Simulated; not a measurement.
## Single-point calculation, with input and output: Sb2Pt

The run: single-point calculation of Sb2Pt (3 atoms in the cell). Method and program: DFT PBE, scalar-relativistic, plane waves, PAW, no spin polarisation.

The structure was built on a prototype by a generator; it need not be a known phase. It belongs to a series of runs on one base structure; here: atom 2 (Sb) moved 0.2 A along y. Figures and captions count atoms from 1; the log counts them from 0 in places.

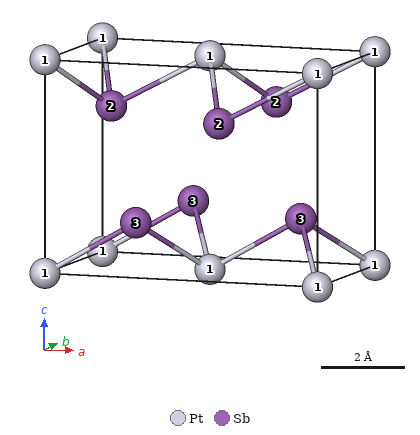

The input geometry (ball-and-stick view of the cell 2 times as large as that of the calculation, set on its symmetry axes, seen slightly off an axis; atoms are numbered from 1 in the order of the input). An atom can appear more than once, as a periodic image. Near neighbours in the periodic cell (some may lie outside the picture): Pt has 6 Sb at 2.62 to 2.88 Å; Sb has 3 Pt at 2.62 to 2.88 Å.

## The input
```yaml
crystal:
  lattice:
    - [4.0599872515, 0.0, 0.0]
    - [-2.0299936257, 3.5160520988, 0.0]
    - [0.0, 0.0, 5.2259058719]
  atoms:
    - { symbol: Pt, position: [0.0, 0.0, 0.0] }
    - { symbol: Sb, position: [0.3617743226, 0.7235486452, 0.2584105895] }
    - { symbol: Sb, position: [0.6666666667, 0.3333333333, 0.7415894105] }
basis:
  ecutwfc: 420
  ecutrho_ratio: 4
kpoints:
  mp_grid: { grid: [10, 10, 6] }
hamiltonian:
  xc: pbe
scf:
  occupations: { method: gaussian, width: 0.05 }
output:
  forces: true
  stress: true
  eigenvalues: true
  write_density: true
  write_potential: true
  elf: true
  volumetric_format: npy
```

Launch command:
```bash
dft run input.yaml --threads 2 --pin off --max-ram 2662MiB --backend cpu --events-out ev --progress --plain --runs-dir out
```

## Log
```
Engine: dft, aarch64-unknown-linux-gnu
Pseudopotentials: kind: paw
Pseudopotential: Pt, paw, valence charge 18, recommended cutoff 420 eV (normal), Pt.paw
Pseudopotential: Sb, paw, valence charge 15, recommended cutoff 420 eV (normal), Sb.paw
Functional definition: PBE
  parameter kappa = 0.804
  parameter beta = 0.06672455060314922
  exchange = pbe_x(kappa = kappa, mu = beta*pi^2/3)
  correlation = pbe_c(beta = beta)
Crystal: 3 atoms, lattice volume = 74.600 Å³
Basis set: ecut = 420 eV, 1433 PW (Γ), exchange–correlation on 60×60×72 points (8 copies of the dense FFT grid, shifted against one another)
Bands: 29, of which v1, the nominal top of the filled ones, is band 24 counted from 1 (23 counted from 0)
Symmetry: 2 space group operations
Space group: Cm (ITA 8), of the structure as read, at distance tolerance 4.2e-5 Å
k-points: 172 of 600 (time reversal used)
Non-local potential: Pt, projectors of the file, l = 0: 3, l = 1: 2, l = 2: 2, l = 3: 1
Non-local potential: Sb, projectors of the file, l = 0: 2, l = 1: 2, l = 2: 2, l = 3: 2
PAW form: soft (Blöchl's): semilocal exchange-correlation on the pseudo side does not see the compensation charge
PAW one-centre angular grid: Pt, 590 points (default); XC on 64 Gauss nodes
PAW one-centre angular grid: Sb, 590 points (default); XC on 64 Gauss nodes
Initial density: superposition of atomic densities (neutral atoms: chi_scale 0, normalization atom), corrected by the library's trained network
Initial wavefunctions: pseudopotential atomic-orbital guess
Functional: x = pbe(κ = 0.804, μ = 0.2195149727645171), c = pbe(β = 0.06672455060314922)
SCF iter   1: F=—  HF=-25492.878255 eV  |F-HF|=—  |Δ(HF+E_count)|=         —  Δρ=2.03e-3  dr2=2.64e-3  ethr=1.77e-3  ⟨swp⟩=6.5  Hψ=22045  notcnv=0
preconditioner: auto → Kerker (q_TF=auto, 2.535 Å⁻¹)  [metal: Δε(μ)=0.008 eV  Ē_g=8.065 eV  σ=0.050 eV  W_gap=0.10  n_scr=22 (ndim 8)  ℏωp=19.2 eV  f_vac=0.009  D(μ)=2.18/eV (n_scr^D=20)]
SCF iter   2: F=—  HF=-25492.878813 eV  |F-HF|=—  |Δ(HF+E_count)|=   5.58e-4  Δρ=1.08e-3  dr2=7.62e-4  ethr=5.49e-6  ⟨swp⟩=2.4  Hψ=9274  notcnv=0
SCF iter   3: F=—  HF=-25492.879114 eV  |F-HF|=—  |Δ(HF+E_count)|=   3.01e-4  Δρ=3.34e-4  dr2=9.92e-5  ethr=1.59e-6  ⟨swp⟩=2.0  Hψ=6618  notcnv=0
SCF iter   4: F=—  HF=-25492.879162 eV  |F-HF|=—  |Δ(HF+E_count)|=   4.81e-5  Δρ=1.03e-4  dr2=1.79e-5  ethr=2.07e-7  ⟨swp⟩=2.0  Hψ=6573  notcnv=0
SCF iter   5: F=—  HF=-25492.879167 eV  |F-HF|=—  |Δ(HF+E_count)|=   4.50e-6  Δρ=4.28e-5  dr2=2.90e-6  ethr=3.72e-8  ⟨swp⟩=2.0  Hψ=6328  notcnv=0
SCF iter   6: F=—  HF=-25492.879167 eV  |F-HF|=—  |Δ(HF+E_count)|=   4.74e-7  Δρ=1.50e-5  dr2=2.81e-7  ethr=6.03e-9  ⟨swp⟩=3.0  Hψ=8447  notcnv=0
SCF iter   7: F=-25492.879167 eV  HF=-25492.879167 eV  |F-HF|=4.22e-9  |Δ(HF+E_count)|=   3.55e-8  Δρ=5.03e-6  dr2=3.43e-8  ethr=2.08e-10  ⟨swp⟩=11.0  Hψ=31883  notcnv=0
SCF 1 converged in 7 iterations: F = -25492.879167 eV  dr2 = 3.43e-8
  greatest PAW one-centre occupation: 1.000 electrons in one spin orbital (limit 2), on the Pt atom at site 0 (counted from 0), in its partial waves of l = 0
```

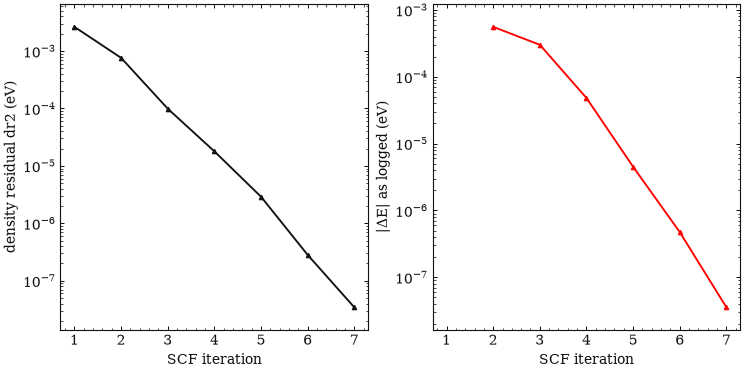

Convergence of the self-consistent field: density residual dr2 and size of the energy change against the SCF iteration. The residual falls at every step.

```
SCF converged after 7 iterations
Free energy (F): -25492.879167 eV
Harris-Foulkes:  -25492.879167 eV  (|F-HF|=4.22e-9)
Internal energy: -25492.876437 eV  (E = F + TS)
E sigma→0 (E₀):  -25492.877802 eV
Entropy (-TS):   -0.002730 eV (-0.910 meV/atom)
Fermi energy:    12.505599 eV
--- Per-component energies (eV) ---
  E_band       = -581.867188
  E_kinetic    = 1053.149277
  E_local      = -5477.622671  (includes V_loc(G=0)·N_el)
  E_nonlocal   = 924.741817
  E_hartree    = 2347.495954
  E_xc         = -539.365995
  E_vxc        = -496.308853  (∫ρ·V_xc dr)
  E_paw        = -18606.504465  (= ΣΔE_a)
  E_vpaw       = -1280.824614  (= ΣTr[D̂ρ^β])
  E_aug_tail   = 0.000195  (compensation charges beyond the density's cutoff)
  E_ewald      = -5194.770549
  E_smearing   = -0.002730  (= −TS)
  E_closure    = 0.000000  (closes the sum)
  Σ components = -25492.879167   (vs F -25492.879167, Δ=0.00e0)
--- Forces (eV/Å), atoms counted from 1 ---
  atom   1  Pt     0.00000000     0.68147861    -0.20777683
  atom   2  Sb    -0.00000000    -0.74658241     0.24871524
  atom   3  Sb     0.00000000     0.06510840    -0.04093370
  max |Σ_I F_I| component: 4.71e-6 eV/Å
--- Stress (GPa, compression-positive) ---
        3.058916      -0.000000      -0.000000
       -0.000000      -1.460963      -2.418216
       -0.000000      -2.418217       0.901974
  P = ⅓ Tr σ = 0.8333 GPa (8.333 kbar)
--- Band table (eV; the first three rows and the last of 172) ---
  k-point 0: bands = ["-85.9692", "-40.2907", "-40.2128", "-40.1424", "-16.5482", "-16.5168", "-16.5140", "-16.4960", "-16.4873", "-16.4819", "-16.4798", "-16.4790", "-16.4762", "-16.4656", "0.5151", "4.7468", "6.9342", "7.7738", "7.8856", "9.3088", "9.4209", "10.6352", "13.6552", "14.3817", "14.7049", "15.4069", "16.3009", "16.4888", "18.3951"]
  k-point 1: bands = ["-85.9692", "-40.2907", "-40.2128", "-40.1424", "-16.5450", "-16.5160", "-16.5129", "-16.4969", "-16.4906", "-16.4873", "-16.4816", "-16.4787", "-16.4722", "-16.4635", "0.6534", "4.0617", "7.5920", "7.7840", "7.9555", "9.3005", "9.4123", "10.7993", "13.5621", "13.9355", "15.1533", "15.6258", "15.7830", "16.5460", "18.7751"]
  k-point 2: bands = ["-85.9693", "-40.2907", "-40.2128", "-40.1424", "-16.5369", "-16.5141", "-16.5100", "-16.5008", "-16.4967", "-16.4955", "-16.4827", "-16.4789", "-16.4680", "-16.4608", "1.0416", "3.0168", "7.8040", "7.9053", "8.6165", "9.2856", "9.3974", "11.4168", "13.3946", "13.5140", "14.2289", "15.9922", "16.1470", "17.1839", "18.7201"]
  k-point 171: bands = ["-85.9692", "-40.2932", "-40.2139", "-40.1423", "-16.5419", "-16.5166", "-16.5091", "-16.5005", "-16.4954", "-16.4814", "-16.4791", "-16.4732", "-16.4714", "-16.4562", "2.5918", "3.5832", "7.3510", "8.0417", "8.4008", "8.9387", "9.4761", "9.6428", "10.3634", "11.5031", "12.3994", "14.4210", "15.6815", "17.3633", "19.1451"]
```

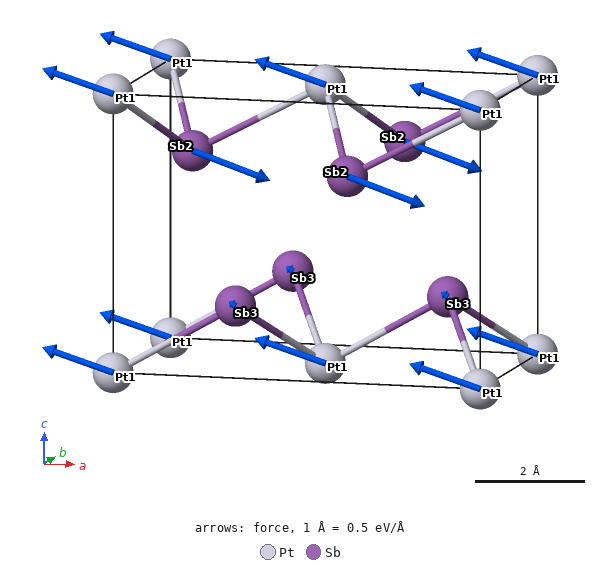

Forces on the atoms as blue arrows (ball-and-stick view of the cell 2 times as large as that of the calculation, set on its symmetry axes, seen slightly off an axis; atoms are numbered from 1 in the order of the input). The largest act on Sb2 (0.79 eV/Å); Pt1 (0.71 eV/Å). The geometry is not a stationary point of this energy.

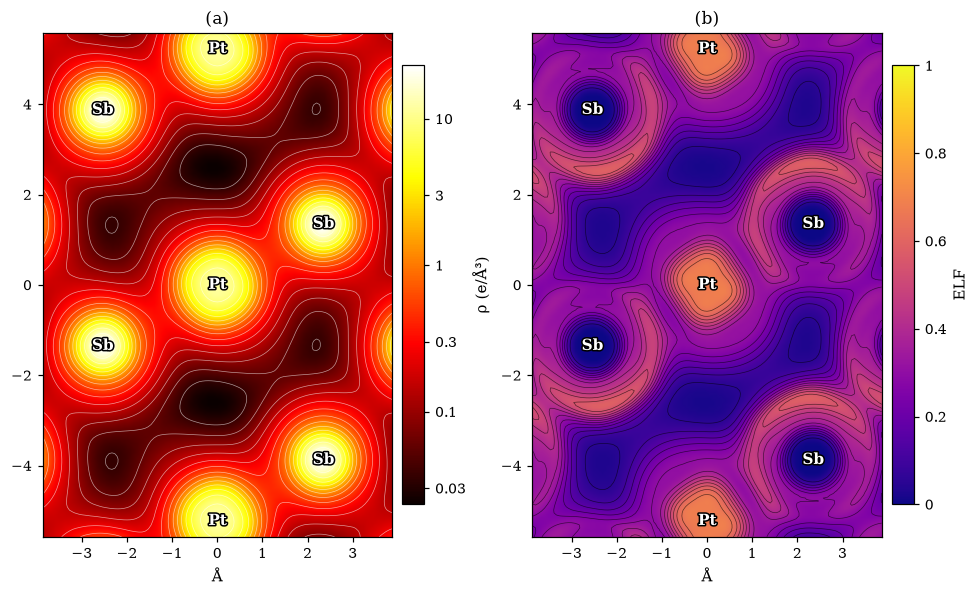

(a) valence electron density; (b) ELF on the (010) plane of the conventional cell. Atoms in the plane: Pt and Sb. Sb–Pt (2.88 Å): ρ is about 0.33 e/Å³ halfway; the ELF is about 0.45 at the midpoint (nearly free electrons, as in a simple metal). Away from the nuclei the density in this plane falls to 0.02 e/Å³ at its lowest. The strong features right at Pt lie inside the PAW spheres (semicore, d or f shells) and say nothing about bonding. The fields are those of the smooth PAW valence density.

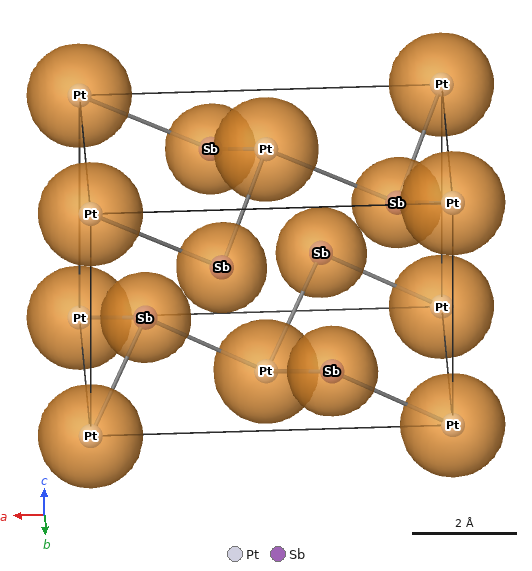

Isosurface of the valence electron density at 0.8 e/Å³ (orange), seen at an oblique angle. Sticks mark near contacts. The outline is the cell set on symmetry axes. At this value the density breaks into separate islands; it holds about 70 % of the electrons treated as valence (semicore included). It is pinched off along the Sb–Pt (2.62 Å), Sb–Pt (2.71 Å) and Sb–Pt (2.88 Å) contacts. On the grid the lowest density along these lines, outside the cores, is 0.5 e/Å³ (Sb–Pt, 2.62 Å), 0.44 e/Å³ (Sb–Pt, 2.71 Å) and 0.33 e/Å³ (Sb–Pt, 2.88 Å).

## Summary

| quantity | value |
| --- | --- |
| outcome | converged |
| space group (tolerance 0.01 Å) | Cm (8) |
| electrons treated | 48 |
| free energy | −25492.8792 eV |
| Fermi energy | 12.506 eV |
| gap on the k-point mesh | none (metallic) |
| pressure | 0.83 GPa |
| largest force (length of the vector) | 0.787 eV/Å |
| hardware | 2 threads of Arm Neoverse V2, 24 GiB of memory available, shared host |
| wall time | 19 s (CPU time 38 s) |
| peak memory | 0.52 GiB |

## Notes

Spin–orbit coupling is left out, which matters for Pt.
